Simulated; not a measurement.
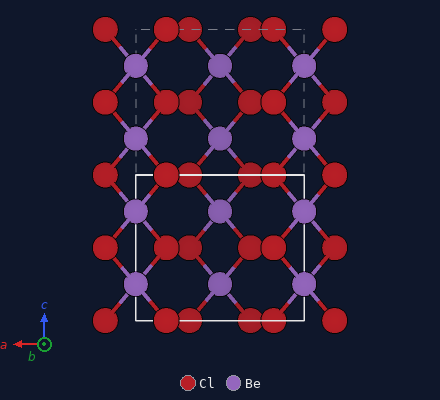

The structure, seen along [010]; the drawing may span several cells.

Given this structure, coordinates from a relaxation with DFT, PAW plane waves, pbe; the starting structure was generated, so it need not be a known form of this composition, written in its standard cell:

```yaml
crystal:
  lattice:
    - [6.07612, 0.00000, 0.00000]
    - [0.00000, 11.19311, 0.00000]
    - [0.00000, 0.00000, 5.25154]
  atoms:
    - { symbol: Cl, position: [0.18093, 0.09831, 0.50000] }
    - { symbol: Cl, position: [0.31907, 0.40169, 0.00000] }
    - { symbol: Cl, position: [0.68093, 0.40169, 0.50000] }
    - { symbol: Cl, position: [0.81907, 0.09831, 0.00000] }
    - { symbol: Be, position: [0.00000, 0.00000, 0.75000] }
    - { symbol: Be, position: [0.00000, 0.00000, 0.25000] }
    - { symbol: Cl, position: [0.68093, 0.59831, 0.00000] }
    - { symbol: Cl, position: [0.81907, 0.90169, 0.50000] }
    - { symbol: Cl, position: [0.18093, 0.90169, 0.00000] }
    - { symbol: Cl, position: [0.31907, 0.59831, 0.50000] }
    - { symbol: Be, position: [0.50000, 0.50000, 0.25000] }
    - { symbol: Be, position: [0.50000, 0.50000, 0.75000] }
```

**What does the kinematic electron diffraction pattern along [010] look like at 300 kV (B = 0.5 Å²)?**

The spots form a rectangular net whose two shortest vectors correspond to d = 3.04 Å and 2.63 Å, 90.0° apart. They are 2 0 0 and 0 0 2. The pattern has symmetry 2mm. The lattice centring (I) removes all reflections that break h + k + l = 2n; a glide plane extinguishes reflections such as 1 0 -1, 1 0 1, 3 0 -1; reflections such as 4 0 0, 4 0 -4, 4 0 4 are allowed by the space group alone, but for these atoms absent or too weak to see.

Strongest reflections with d > 0.91 Å, one of each family (|F|² from tabulated Gaussian fits of the electron scattering factors, times a small damping for the curvature of the Ewald sphere):

| hkl | d (Å) | I (strongest = 100) |
| --- | --- | --- |
| 0 0 2 | 2.626 | 100 |
| 2 0 2 | 1.987 | 61 |
| 0 0 4 | 1.313 | 38 |
| 2 0 0 | 3.038 | 36 |
| 6 0 0 | 1.013 | 12 |
| 2 0 4 | 1.205 | 6 |

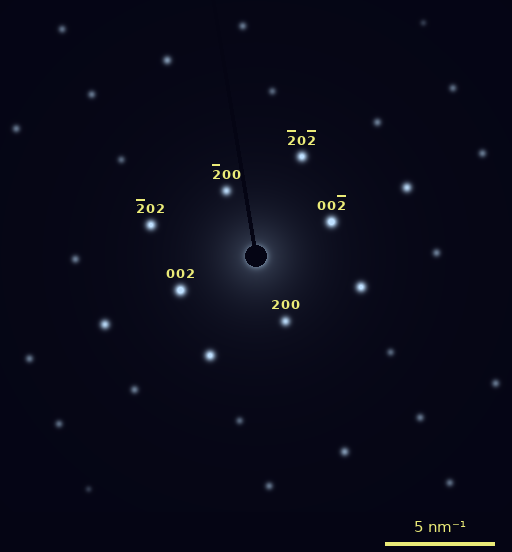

Calculated pattern, seen from the source side with [010] pointing towards the source.

Run time: the run behind this (6 atoms in its input) took 58 s on 2 threads (processor not recorded). Command: `dft run input.yaml --threads 2 --pin off --max-ram 3584MiB --backend cpu --events-out ev --progress --plain --runs-dir out`. The program was a development build.
